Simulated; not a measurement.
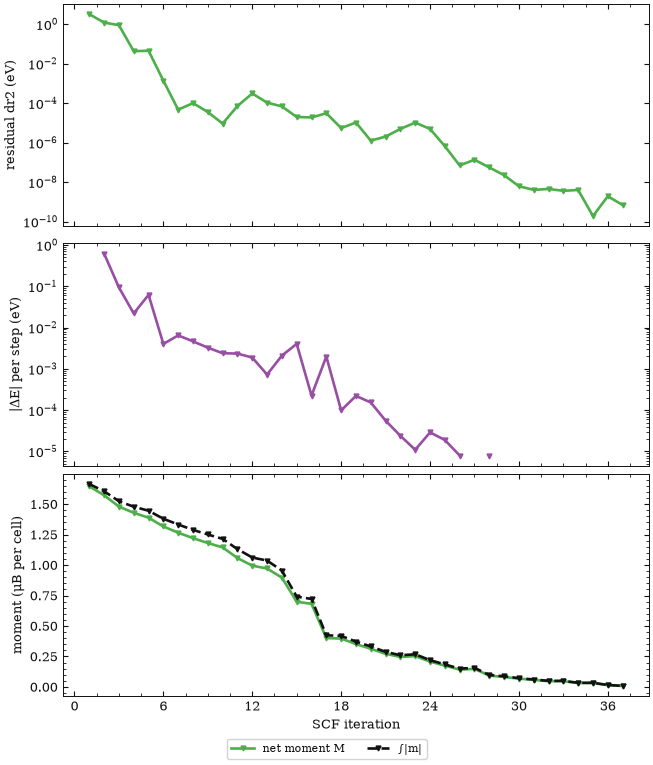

The plot shows the SCF iterations of a calculation: density residual dr2, step-to-step change of the Harris–Foulkes energy, magnetic moments. Energy differences below 3 × 10⁻⁶ eV aren't drawn. dr2 is the charge part; the magnetisation has a residual of its own.

Rh (P6/mmm, 3 atoms in the cell; volume × 0.88); DFT, r2SCAN, plane waves (500 eV) with PAW, scalar-relativistic; 10×10×13 k-mesh, Fermi–Dirac smearing of 0.05 eV, collinear spins.

Q: Was self-consistency reached?

A: Converged, in 37 iterations. The residual falls unevenly and jumps up by a factor of two or more 6 times on the way down. The program keeps the magnetisation out of the quasi-Newton mixer until iteration 10 and then restarts the mixer with it. The program put off closing at iteration 30, as the moment had not settled.

Q: What is the residual at the start and at the end?

A: It starts near 3 and ends near 7 × 10⁻¹⁰ eV.

Q: What happens to the magnetisation?

A: The net moment goes from 1.6 to 0.0 μB per cell. ∫|m| ends at 0.0 μB, so the magnetism dies out.

Run time: a run of the r2SCAN equation of state behind this (3 atoms in its input) took 30 s of wall time on 2 threads of Intel Xeon 6975P-C (Granite Rapids), with a peak memory of 0.6 GiB. The host was shared, so the time is rough. The program was a development build.
